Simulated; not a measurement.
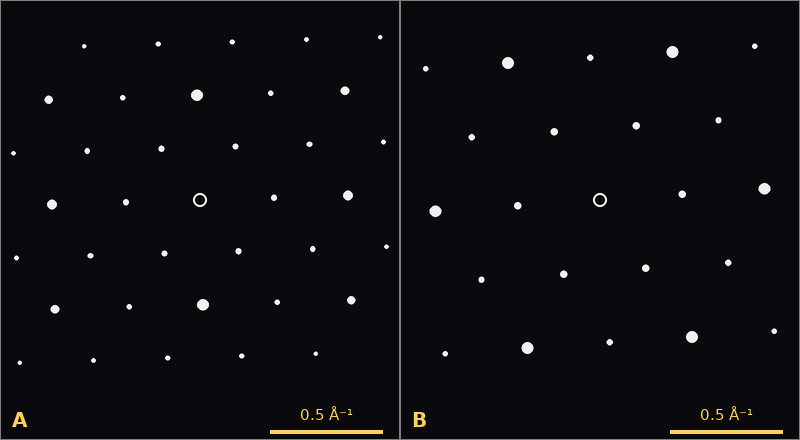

Kinematic electron diffraction patterns (300 kV, B = 0.5 Å², same scale, each along a low-index zone) of two structures of composition V3Ir, each relaxed at zero pressure with DFT PBE, scalar-relativistic, plane waves, PAW. The runs are not spin-polarised.

The structures (standard cells):
1. Fm-3m (No. 225), a = 6.001 Å, 16 atoms; generated start, possibly hypothetical
2. Pm-3m (No. 221), a = 3.812 Å, 4 atoms; generated start, possibly hypothetical

Which pattern belongs to which structure, and along which zone?

Answer. A is structure 1 along [110] or an equivalent direction: centred rectangular net of -1 1 -1 at d = 3.46 Å and -1 1 1 at d = 3.46 Å, 70.5° apart. B is structure 2 along [111] or an equivalent direction: hexagonal net of -1 1 0 at d = 2.70 Å and -1 0 1 at d = 2.70 Å, 60.0° apart.

Which structure lies lowest at this level of theory, and by how much?

Answer. Structure 1 (Fm-3m, 13.51 Å³ an atom) is the lowest of these; structure 2 (Pm-3m, 13.85 Å³ an atom) lies about 220 meV an atom higher. These are static energies at 0 K; other structures, not shown, may lie lower still.

Of two timed runs behind this (PBE cell relaxation; inputs of 4 atoms), the shorter took 30 s of wall time and the longer 34 s, on one thread of Arm Neoverse V2. Launch command: `dft run input.yaml --threads 1 --pin off --max-ram 2560MiB --backend cpu --events-out ev --progress --plain --runs-dir out`. The hosts were shared with other jobs. The program was a development build.
